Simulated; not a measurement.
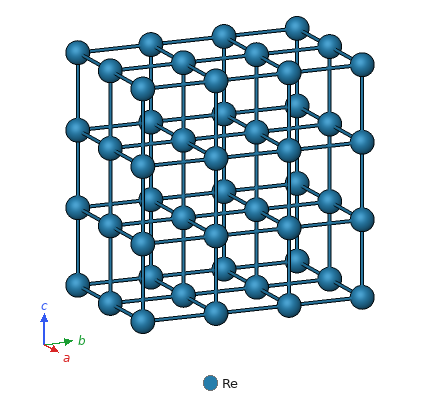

Re (Pm-3m, No. 221): the input geometry of a calculation; the starting structure was generated, so it need not be a known form of this composition.

```
Re
1.0
     2.58816    0.00000    0.00000
     0.00000    2.58816    0.00000
     0.00000    0.00000    2.58816
Re
1
Direct
  0.00000 0.00000 0.00000
```

What will a Z-contrast image along [001] show? Simulation: incoherent imaging, intensity Z^1.7 per atom, probe width 1.30 Å, thin sample. The display is stretched by a gamma of 0.8; percentages refer to the linear signal.

The columns repeat on a square net with a repeat of 2.59 Å (plane group p4mm). All columns are alike (Re). The shortest distance between visible columns is 2.59 Å in projection. Along the beam the structure repeats every 2.59 Å (by the cell; the image doesn't show it).

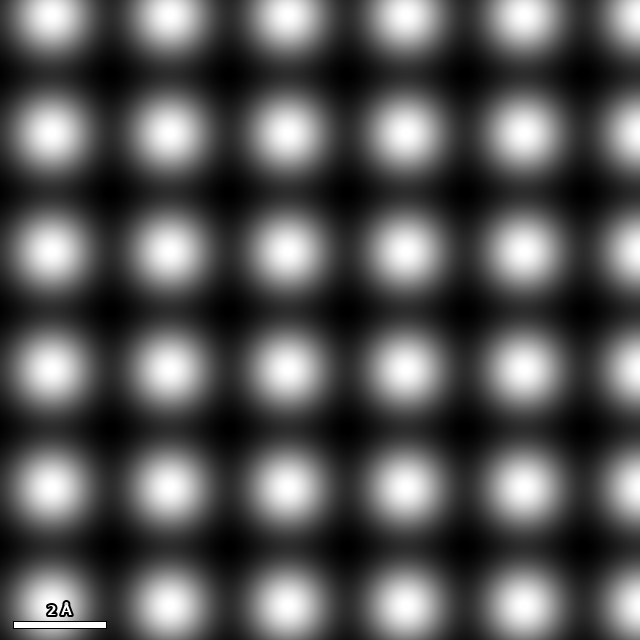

The simulated image.

Time and hardware: the calculation behind this took 1.4 s of wall time on 2 threads of Intel Xeon Platinum 8488C (Sapphire Rapids). The host was shared, and the program was a development build.
